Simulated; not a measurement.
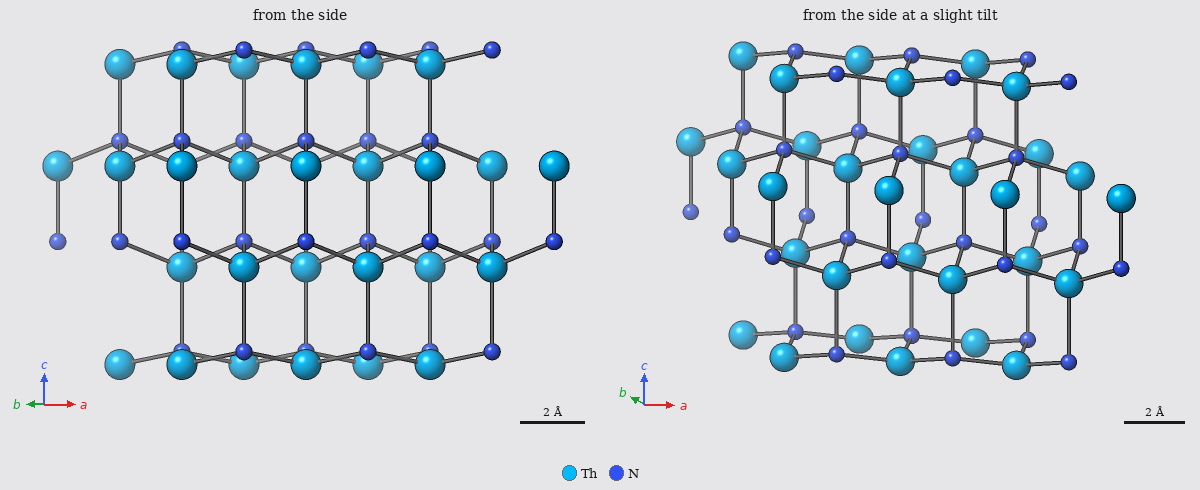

A ball-and-stick picture of a periodic slab, seen from the side and from the side at a slight tilt. The surface normal points up in side views; the vacuum is left out. 3×2 cells are drawn in the plane, with atoms at the edges repeated.

The cell holds 4 Th, 4 N. The slab was cut from bulk ThN (F-43m).

Question: What height do the atoms span?

Answer: About 10 Å from the lowest to the highest atom.

Question: Name the surface by its Miller indices.

Answer: (1 1 1).

Method used: DFT PBE, scalar-relativistic, plane waves, PAW. It ran with cutoff 420 eV, 9×9×1 k-mesh, Gaussian smearing of 0.1 eV, no spin polarisation.

Question: How much energy takes an electron from the Fermi level to the vacuum on each side?

Answer: 2.81 eV at the top and 3.26 eV at the bottom.

The structure was taken from a structure type filled with these elements by a generator (whether the compound takes this form wasn't checked); a slab was cut from it. The atoms were relaxed in a fixed cell with DFT PBE, scalar-relativistic, plane waves, PAW.

Run time: the PBE relaxation behind this (8 atoms in its input) took 2.1 min on 2 threads of Arm Neoverse V1, with a peak memory of 0.59 GiB. Command: `dft run input.yaml --threads 2 --pin off --max-ram 4096MiB --backend cpu --events-out ev --progress --plain --runs-dir out`. The host was shared, so the time is rough. The program was a development build.
